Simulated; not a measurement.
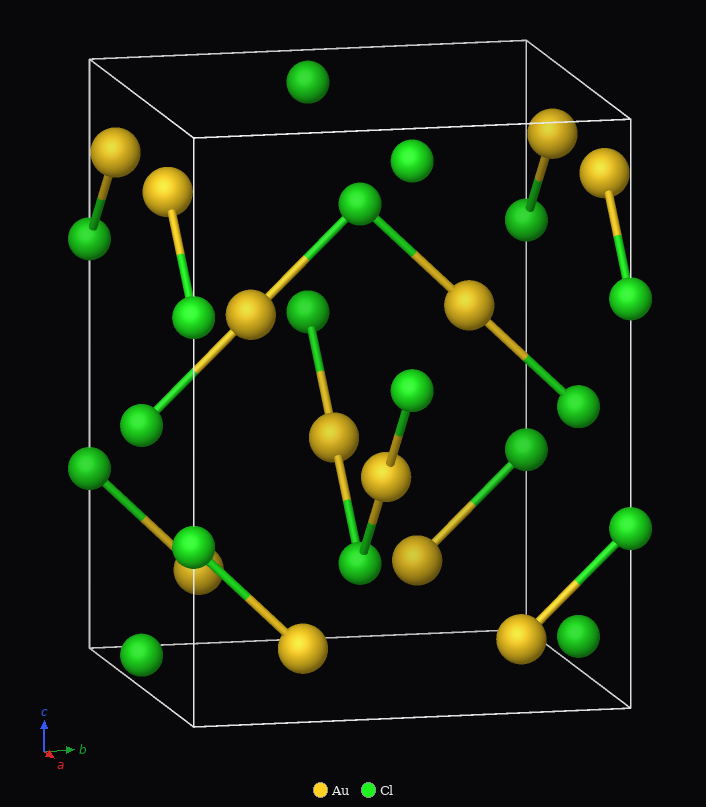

The figure gives a ball-and-stick picture of the atoms, viewed slightly off an axis. The conventional unit cell is drawn as a box. Cell: a = 6.74 Å, b = 6.74 Å, c = 8.99 Å, α = 90.00°, β = 90.00°, γ = 90.00°.

The geometry is that of a generated cell, made by putting these elements into a known structure type (the compound may or may not exist in this form), without relaxation. It was the input of a calculation with the program.

Caption:

Answer. Its composition is AuCl. It belongs to space group I4_1/amd (No. 141) and has a body-centred tetragonal lattice. Counting shared atoms by their share gives 8 Au, 8 Cl, or 16 atoms. Each Au atom is coordinated by two Cl in a linear arrangement at about 2.3 Å. Each Cl atom is coordinated by two Au in a bent arrangement at about 2.3 Å. The bonds build AuCl chains.

Electronic-structure method: DFT, PAW plane waves, r2SCAN. Parameters: plane-wave cutoff 500 eV, k-points about 0.23 Å⁻¹ apart, Gaussian smearing of 0.14 eV, no spin polarisation.

What is the electronic character?

Answer. A semiconductor at this level, with a gap of 2.04 eV on the k-mesh.

What charge does Bader's analysis assign to each element?

Answer. Au +0.34 e; Cl -0.34 e.

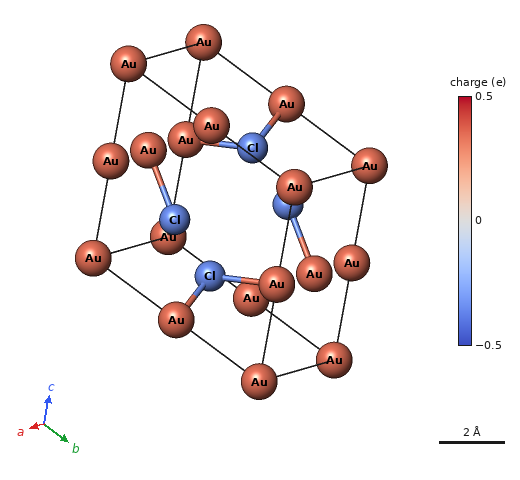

The atoms coloured by those charges. The run's cell of 8 atoms is drawn, so axes and origin can differ from the first picture.

Can this geometry be taken as optimised?

Answer. No. The largest force is 0.36 eV/Å, on Cl. The pressure is -1.2 GPa, so the cell would contract. The stress isn't hydrostatic: its largest component is 2.3 GPa in size.

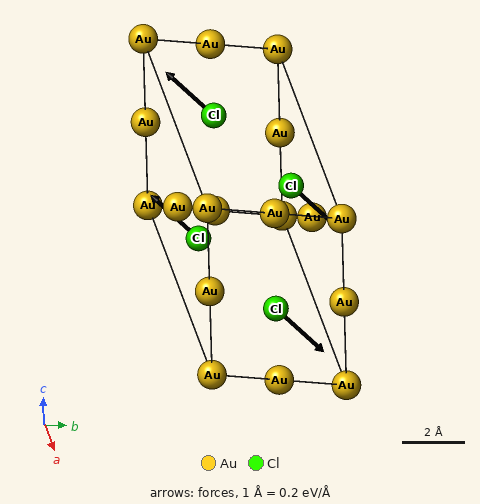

The forces as arrows. The run's cell of 8 atoms is drawn, so axes and origin can differ from the first picture.

Cost: the run behind this (8 atoms in its input) needed 1.7 min of wall time on one thread (processor not recorded). The program was a development build.
